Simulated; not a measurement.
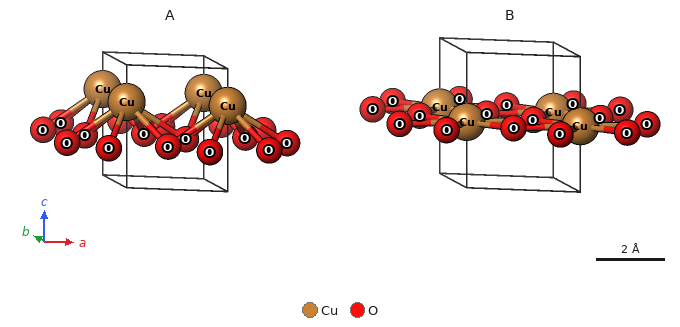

Two geometries of a crystal of CuO$_{2}$ (a generated structure, set up in P6mm) (coarse preliminary run), drawn at one scale. One is the start of a relaxation, the other its converged end. A ball-and-stick model of the cell of the calculation, seen slightly off an axis.

All numbers below come from an electronic-structure code, DFT PBE, scalar-relativistic, plane waves, PAW. Set-up: plane-wave cutoff 420 eV; k-point mesh 6 × 6 × 6; occupations gaussian; smearing width 0.1 eV; collinear spin; cell and atoms relaxed; force threshold 0.04 eV/Å; at most 70 steps.

Q: Which one is relaxed?

A: Structure B is the relaxed one. The Cu atom moves most relative to the cell: 0.85 Å along −c. Largest moves by element: Cu 0.85 Å, O 0.43 Å. The volume changes by +39.6 %, with a = b 3.121 → 3.513 Å (+12.6 %), c 3.659 → 4.031 Å (+10.1 %). Near-neighbour distances that change, for instance: Cu–O 2.144 → 2.028 Å. Among the angles between lasting bonds that change: O–Cu–O 114.4° → 180.0°, Cu–O–Cu 93.4° → 120.0°, O–Cu–O 93.4° → 120.0°. The space group (tolerance 0.01 Å) goes from P6mm (No. 183) to P6/mmm (No. 191). Over 15 accepted moves (22 points after the start) the energy falls by 795 meV per atom. Largest force component: 0.074 eV/Å at the start, under 0.0001 eV/Å at the end. The pressure goes from 26.70 to 0.12 GPa. The line search rejected the trial steps at points 6, 8 of the run, counted from 0. The SCF was repeated 5 times at an unchanged geometry on a basis and grid sized afresh for the cell, which shifted the energy by 35.7 meV per atom at most. The program noted that the starting moments weren't kept. The run may lie on a higher electronic state than the lowest, so the end point isn't shown to be the ground-state structure.

Cost: the PBE cell relaxation behind this (3 atoms in its input) needed 74 s (wall time) on one thread of Intel Xeon 6975P-C (Granite Rapids), with a peak memory of 0.39 GiB. Launch command: `dft run input.yaml --threads 1 --pin off --max-ram 2560MiB --backend cpu --events-out ev --progress --plain --runs-dir out`. The host was shared, so the time is rough. The program was a development build.
